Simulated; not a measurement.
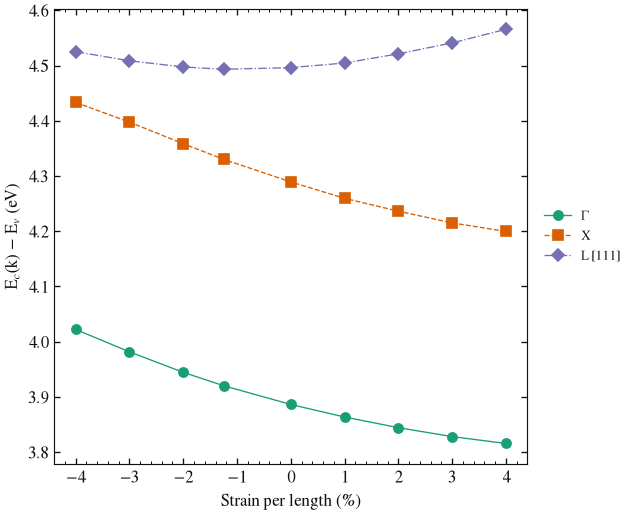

Lowest conduction level at each named k point, counted from the valence-band top at X. The names follow the standardised cell of this lattice; in reduced coordinates of the cell that was run, X is (0.5, 0, 0.5).

System: fluorite-type ZrO₂, space group Fm-3m, 3 atoms in the primitive cell, relaxed with r2SCAN; unstrained, cubic a = 5.089 Å. The cell is strained biaxially in the (111) plane; the length along [111] and the atoms are relaxed again with r2SCAN. Points keep the names and reduced coordinates of the unstrained primitive cell. Computed with an electronic-structure code: r2SCAN, built-in PAW set, no spin polarisation, no spin-orbit coupling, 8×8×8 k mesh, 500 eV cutoff.

Question: How does each level move from −4 % to +4 %?

Answer: Γ falls by 0.20 eV, X falls by 0.23 eV and L [111] goes from 4.53 through a minimum of 4.49 eV near −1.25 % to 4.57 eV.

Question: Which of these conduction levels is lowest, and does that change?

Answer: The lowest is the one at Γ, over the whole range, so among these points the gap stays indirect.

Question: How fast do the levels move with strain?

Answer: Straight lines through the points have slopes of −26 at Γ and −30 at X (meV for each 1 % of strain). No slope is given for L [111], where the curve bends too much.

The values:
| strain | Γ (eV) | X (eV) | L [111] (eV) |
| --- | --- | --- | --- |
| −4 % | 4.02 | 4.43 | 4.53 |
| −3 % | 3.98 | 4.40 | 4.51 |
| −2 % | 3.94 | 4.36 | 4.50 |
| −1.25 % | 3.92 | 4.33 | 4.49 |
| 0 % | 3.89 | 4.29 | 4.50 |
| +1 % | 3.86 | 4.26 | 4.50 |
| +2 % | 3.84 | 4.24 | 4.52 |
| +3 % | 3.83 | 4.22 | 4.54 |
| +4 % | 3.82 | 4.20 | 4.57 |

The PAW data sets were made with another functional. LDA, GGA and most meta-GGA functionals understate gaps. The cell was built by a generator and needn't be a form met in nature. The usual form of ZrO2 is monoclinic (baddeleyite). L [1−1−1]/[1−11]/[11−1] is left out: the lowest level there has a kink along the series, as when two levels cross.

Timing: 9 timed runs behind this (r2SCAN single point; inputs of 3 atoms) needed 0.46 to 2.1 s of wall time each (median 2 s), on 2 to 4 threads of AMD EPYC 7R13 (Zen 3) or AMD EPYC 9R45 (Zen 5), where recorded. Launch command of the longest: `dft run input.yaml --threads 2 --pin off --max-ram 20275MiB --backend cpu --events-out ev --progress --plain --runs-dir out`. Some hosts were shared, and the program was a development build.
